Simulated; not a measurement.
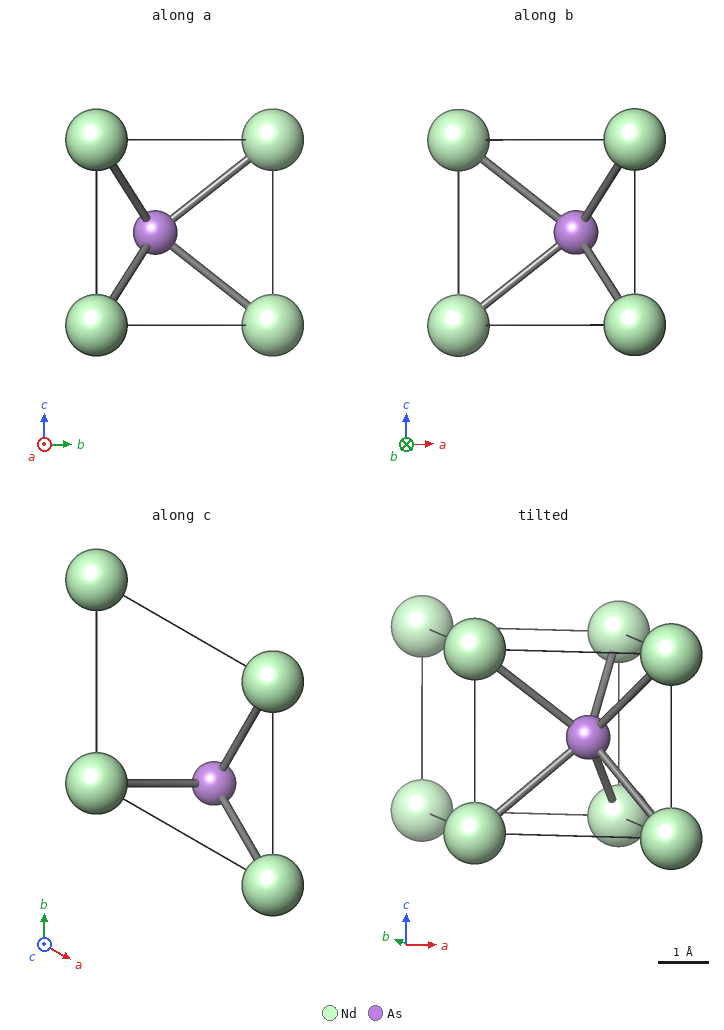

Ball-and-stick representation of a periodic structure, projected along the a axis, along the b axis, along the c axis and slightly off an axis. The edges of the unit cell are marked.

Lattice parameters: a = 4.095 Å, b = 4.095 Å, c = 3.732 Å, α = 90.13°, β = 89.74°, γ = 120.00°. Put a along x and b in the xy plane.

Give the structure in the form of a POSCAR file.

Answer.
```
Nd As
1.0
     4.095    0.000    0.000
    -2.048    3.547    0.000
     0.017    0.000    3.732
Nd As
1 1
Direct
  0.0000 0.0000 0.0000
  0.6667 0.3333 0.5000
```

The structure was taken from a structure type filled with these elements by a generator (whether the compound takes this form wasn't checked). It was relaxed at fixed volume with DFT PBE+U, scalar-relativistic, plane waves, PAW.

The PBE+U fixed-volume relaxation behind this (2 atoms in its input) took 3.1 min (wall time) on 2 threads of Arm Neoverse V2, with a peak memory of 1.1 GiB. The host was shared, and the program was a development build.
